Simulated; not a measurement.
System: MnSb, space group Pm-3m (No. 221) (cell built by us, not taken from a database).

Structure:
```
CELL_PARAMETERS angstrom
3.36364 0.00000 0.00000
0.00000 3.36364 0.00000
0.00000 0.00000 3.36364
ATOMIC_POSITIONS crystal
Mn 0.00000 0.00000 0.00000
Sb 0.50000 0.50000 0.50000
```

How it was computed, with an electronic-structure code: several magnetic starts of one crystal ranked at fixed atoms, signs over the magnetic atoms (u up, d down), a propagation vector with a half doubling the cell with reversed moments; plane-wave DFT of a periodic cell. Level: PBE.

- cell charge: 0 e
- exact exchange fraction: 0
- dispersion correction: none
- potentials: PAW default
- wave cutoff: 420 eV
- k mesh: 12x12x12
- occupation rule: Gaussian
- occupation width: 0.1 eV

The k mesh is that of the cell as given; doubled cells use half as many points along the doubled vectors; key: 1 = non-magnetic; 2 = ferromagnetic; 3 = parallel large; 4 = antiferromagnetic doubled q=(0 0 1/2); 5 = antiferromagnetic doubled q=(0 1/2 1/2); 6 = antiferromagnetic doubled q=(1/2 1/2 1/2); 7 = parallel small.

What does the calculation give for the energy above the lowest of each magnetic start?

Among these starts the lowest is no. 5; the next, no. 7, is 67 meV/atom higher. In rising order: no. 5 (0), no. 7 (67), no. 2 (67), no. 3 (67), no. 4 (96), no. 6 (115), no. 1 (380), in meV/atom. The largest site moment, in μB, is 0.000 for no. 1, 3.290 for no. 2, 3.290 for no. 3, 3.384 for no. 4, 3.427 for no. 5, 3.192 for no. 6 and 3.290 for no. 7. The final order is non-magnetic for no. 1, ferromagnetic for no. 2, ferromagnetic for no. 3, antiferromagnetic for no. 4, antiferromagnetic for no. 5, antiferromagnetic for no. 6 and ferromagnetic for no. 7.

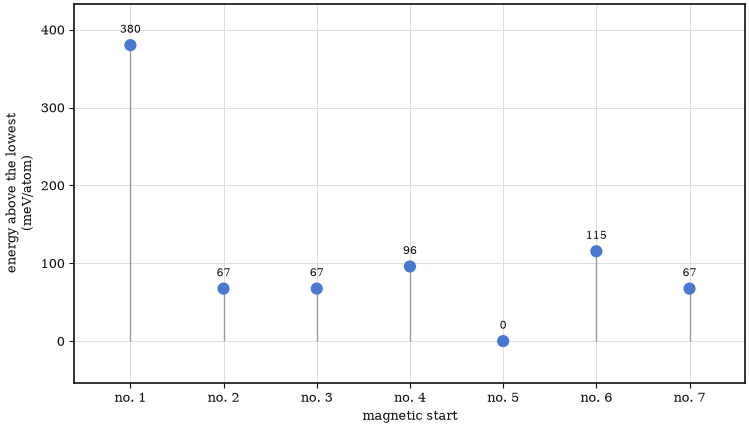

Cost: 7 timed runs behind this (PBE single point; inputs of 2 to 4 atoms) took 2.5 to 63 s of wall time each (median 21 s), on one thread of Arm Neoverse V2. Launch command: `dft run input.yaml --threads 1 --pin off --max-ram 2560MiB --backend cpu --events-out ev --progress --plain --runs-dir out`. The hosts were shared, so the times are rough. The program was a development build.
